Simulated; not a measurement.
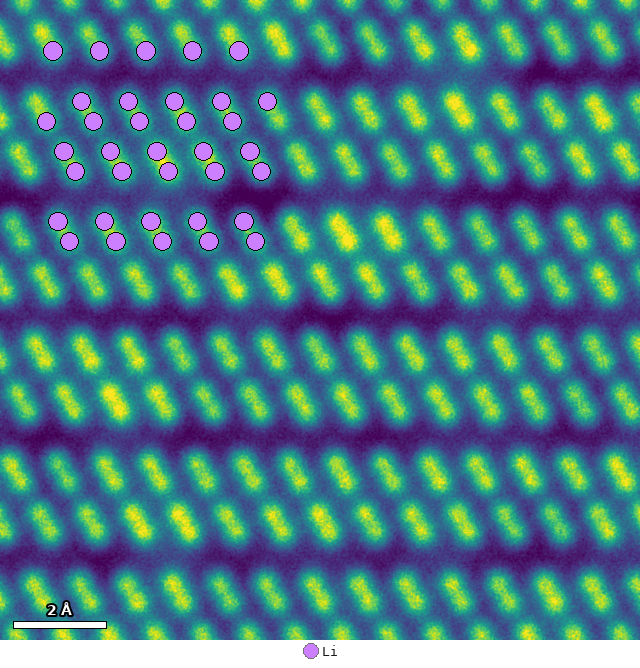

Dark-field STEM-like image of Li (R-3m, No. 166) along [101]. The image is simulated as a sum over atoms of Z^1.7, blurred by a 0.50 Å probe (no channelling). The probe carries 25 % of its weight in a tail 2.5 times as wide. Shot noise and the speckle of an amorphous layer were added. Structure used: the geometry relaxed with DFT PBE, scalar-relativistic, plane waves, PAW; the starting structure was generated, so it need not be a known form of this composition.

Coloured dots in one corner mark the columns of the model.

What can be read from this image?

The columns repeat on an oblique net of 1.02 × 2.68 Å with an angle of 101° (plane group p2). All columns are alike (Li). The shortest distance between visible columns is 0.51 Å in projection. Along the beam the structure repeats every 30.18 Å (by the cell; the image doesn't show it).

Timing: the PBE cell relaxation behind this (4 atoms in its input) took 2.6 min of wall time on one thread (processor not recorded). The program was a development build.
